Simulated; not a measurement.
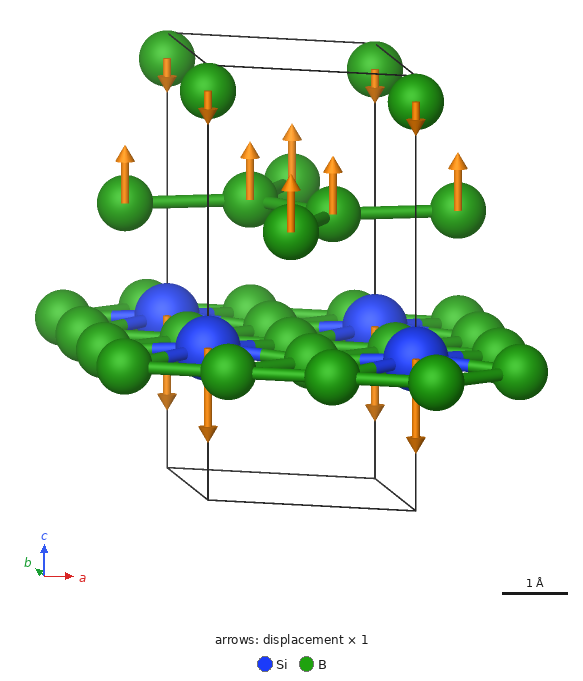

This is a relaxation of solid SiB6 (a generated structure, set up in P6mm) (coarse preliminary run). The starting structure is drawn; orange arrows show the displacements (the part carried along by the change of the cell is left out), at their true length.

A ball-and-stick model of the cell of the calculation, seen slightly off an axis.

Computed with an electronic-structure code, DFT PBE, scalar-relativistic, plane waves, PAW.

Input file:
```yaml
crystal:
  lattice:
    - [3.42862301, 0.0, 0.0]
    - [-1.7143115, 2.96927462, 0.0]
    - [0.0, 0.0, 6.8467835]
  atoms:
    - { symbol: Si, position: [0.0, 0.0, 0.34906696] }
    - { symbol: B, position: [0.5, 0.0, 0.33200726] }
    - { symbol: B, position: [0.0, 0.5, 0.33200726] }
    - { symbol: B, position: [0.5, 0.5, 0.33200726] }
    - { symbol: B, position: [0.33333333, 0.66666667, 0.64955607] }
    - { symbol: B, position: [0.66666667, 0.33333333, 0.64955607] }
    - { symbol: B, position: [0.0, 0.0, 0.94066339] }
basis:
  ecutwfc: 420
kpoints:
  mp_grid: { grid: [6, 6, 4] }
hamiltonian:
  xc: pbe
scf:
  occupations: { method: gaussian, width: 0.1 }
  lower_state_search: "off"
output:
  forces: true
  stress: true
  eigenvalues: true
relax:
  adjacent_minimum: "off"
  f_tol: 0.04
  max_steps: 70
  cell: { stress_tol: 0.4 }
```

Command:
```bash
dft run input.yaml --threads 1 --pin off --max-ram 2560MiB --backend cpu --events-out ev --progress --plain --runs-dir out
```

Describe the change and its energy.

Answer. The atom that moves furthest relative to the cell is Si1 (1.50 Å along −c). Largest moves by element: Si 1.50 Å, B 0.92 Å. The volume changes by −5.2 %, with a = b 3.429 → 3.237 Å (−5.6 %), c 6.847 → 7.283 Å (+6.4 %). Among the contacts that change: B5–B7 2.809 → 1.982 Å, Si1–B7 2.796 → 2.020 Å, Si1–B2 1.718 → 2.164 Å, B5–B6 1.980 → 1.869 Å. New near contacts form: Si1–B7 (2.80 → 2.02 Å). Among the angles between lasting bonds that change: B2–Si1–B2 172.2° → 96.8°, Si1–B3–Si1 172.2° → 96.8°, B2–Si1–B3 119.5° → 80.7°. The space group stays P6mm (No. 183). After 24 accepted moves (25 points after the start) the energy has fallen by 1542 meV per atom. The largest force component goes from 0.94 to 0.019 eV/Å. The pressure goes from 35.02 to 0.09 GPa. At 1 point the geometry stayed and the basis and grid were re-selected for the new cell (energy shift of 0.1 meV per atom at most each time). The run took 84 s on 1 thread of Arm Neoverse V1, on a shared host, peak memory 0.34 GiB.
